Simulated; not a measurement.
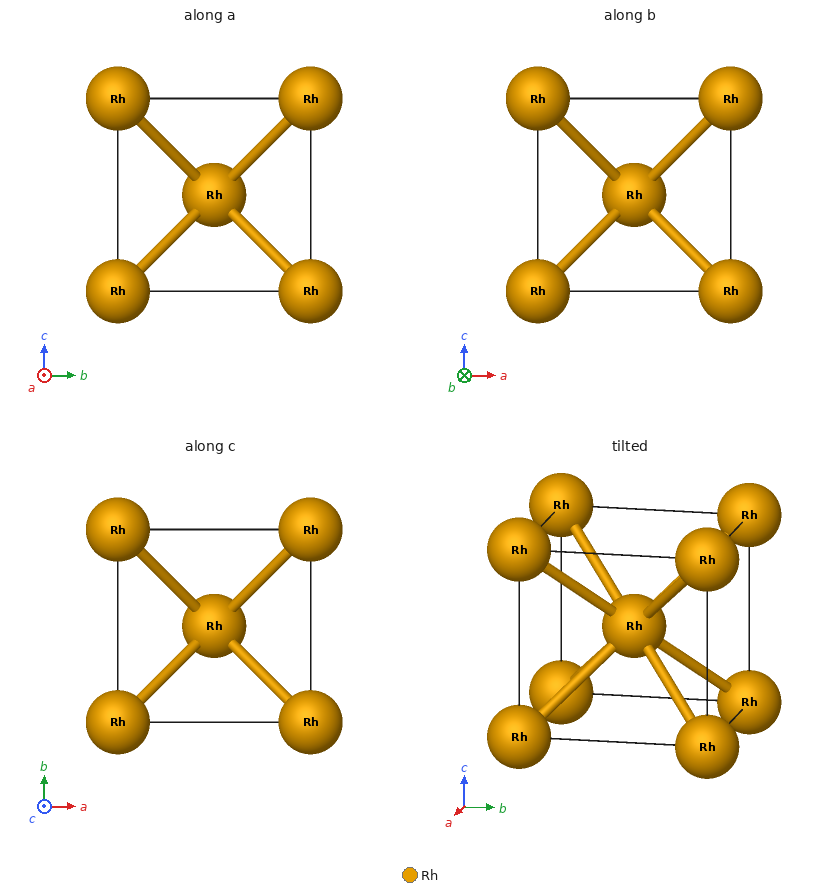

Crystal structure, ball-and-stick style, seen along the a axis, along the b axis, along the c axis and slightly off an axis. Atoms at the boundary of the conventional unit cell (the box) are drawn once for each face, edge or corner they touch.

Lattice parameters: a = 3.0086 Å, b = 3.0086 Å, c = 3.0086 Å, α = 90.000°, β = 90.000°, γ = 90.000°.

From the views, write a CIF in P1 with every atom of the cell.

Answer.
```cif
data_structure
_symmetry_space_group_name_H-M 'P 1'
_symmetry_Int_Tables_number 1
_cell_length_a 3.0086
_cell_length_b 3.0086
_cell_length_c 3.0086
_cell_angle_alpha 90.000
_cell_angle_beta 90.000
_cell_angle_gamma 90.000
_cell_volume 27.23
loop_
_atom_site_label
_atom_site_type_symbol
_atom_site_fract_x
_atom_site_fract_y
_atom_site_fract_z
_atom_site_occupancy
Rh1 Rh 0.0000 0.0000 0.0000 1
Rh2 Rh 0.5000 0.5000 0.5000 1
```

Provenance: a generated cell, made by putting these elements into a known structure type (the compound may or may not exist in this form); not relaxed. It was run through an electronic-structure code as a DFT input.

At this level of theory the cell isn't at rest (compressed, at 17 GPa), so its distances can differ from those at equilibrium, the more so the softer the solid.

The run behind this took 10 s on one thread (processor not recorded). The program was a development build.
